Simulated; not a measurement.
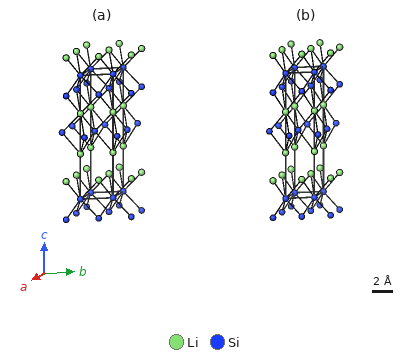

The structure of solid LiSi (a generated structure, set up in P3m1) (coarse preliminary run) before (left) and after (right) a relaxation, at one scale.

Style: ball-and-stick. Shown: the cell of the calculation, slightly off an axis.

These are results of an electronic-structure code, DFT PBE, scalar-relativistic, plane waves, PAW, not measurements. Settings: plane-wave cutoff 420 eV; k-point mesh 6 × 6 × 2; occupations gaussian; smearing width 0.1 eV; no spin polarisation; cell and atoms relaxed; force threshold 0.04 eV/Å; at most 70 steps.

What changed between the two?

Answer. Over 8 accepted moves (9 points after the start) the energy falls by 174 meV per atom. Largest force component: 1.8 eV/Å at the start, 0.023 eV/Å at the end. The pressure goes from −6.89 to 0.02 GPa. At 1 point the geometry stayed and the basis and grid were re-selected for the new cell (energy shift of 0.1 meV per atom at most each time). The atom that moves furthest relative to the cell is a Si atom (0.11 Å along +c). Largest moves by element: Si 0.11 Å, Li 0.04 Å. The drawn cell changes as follows: a = b 3.349 → 2.957 Å (−11.7 %), c 12.689 → 12.840 Å (+1.2 %); the volume changes by −21.1 %. Some distances before and after: Si–Si 3.349 → 2.957 Å, Si–Si 2.670 → 2.427 Å, Li–Si 2.832 → 2.691 Å, Li–Si 2.832 → 2.799 Å. Among the angles between lasting bonds that change: Li–Si–Li 72.5° → 63.8°, Si–Li–Si 72.5° → 63.8°, Li–Si–Li 93.9° → 101.6°. The space group stays P3m1 (No. 156). The run took 38 s on 1 thread of Intel(R) Xeon(R) Platinum 8375C CPU @ 2.90GHz (Ice Lake) (shared host), peak memory 0.37 GiB.
